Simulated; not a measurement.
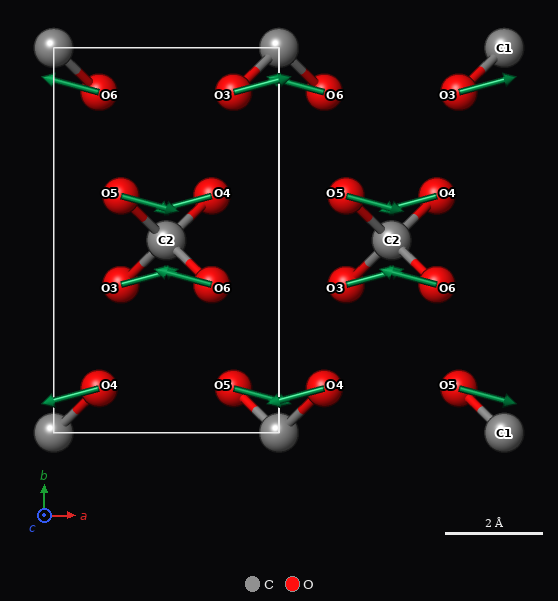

A relaxation of crystalline CO$_{2}$ (built on the SiS2-72 type type). The starting structure is drawn; green arrows show the displacements (the part carried along by the change of the cell is left out), 3 times their true length.

Style: ball-and-stick. Shown: the conventional cell (2 times the calculation's cell), repeated 2 × 1 × 1 with one cell outlined, along the c axis. Lengths and directions refer to the drawn axes.

These are results of DFT, PBEsol, plane waves, PAW, not measurements. (plane-wave cutoff 420 eV; k-point mesh 6 × 6 × 6; occupations fermi dirac; smearing width 0.03 eV; no spin polarisation; cell and atoms relaxed; force threshold 0.01 eV/Å; at most 120 steps)

Question: Atoms of which element are displaced furthest, and by how much?

Answer: Oxygen: up to 0.42 Å, against 0.00 Å for carbon.

Question: What happened in the run?

Answer: The largest moves relative to the cell, 0.42 Å, are those of O3, O4, O5 and O6. O3 goes roughly along [3 1 0]. C stays in place. Cell: a 4.653 → 5.573 Å (+19.8 %), b 7.949 → 7.172 Å (−9.8 %), c 4.491 → 3.847 Å (−14.3 %). Volume −7.4 %. Some distances before and after: C1–O3 1.726 → 1.400 Å, C1–C2 2.245 → 1.923 Å. Among the angles between lasting bonds that change: C1–O3–C2 81.2° → 86.8°, O3–C1–O4 98.8° → 93.2°, O3–C1–O5 114.2° → 118.1°. The space group stays Ibam (No. 72). After 51 accepted moves (93 points after the start) the energy has fallen by 9.055 eV per cell of the calculation. Largest force component: 5.5 eV/Å at the start, 0.00051 eV/Å at the end. The pressure goes from −42.64 to 0.01 GPa. The line search rejected the trial step at point 17 of the run, counted from 0. The SCF was repeated 41 times at an unchanged geometry on a basis and grid sized afresh for the cell, which shifted the energy by 4.2 meV per cell of the calculation at most. Cost: 65 s on 2 threads of AMD EPYC 9R45 96-Core Processor (Zen 5), with other jobs on the host, peak memory 0.47 GiB.
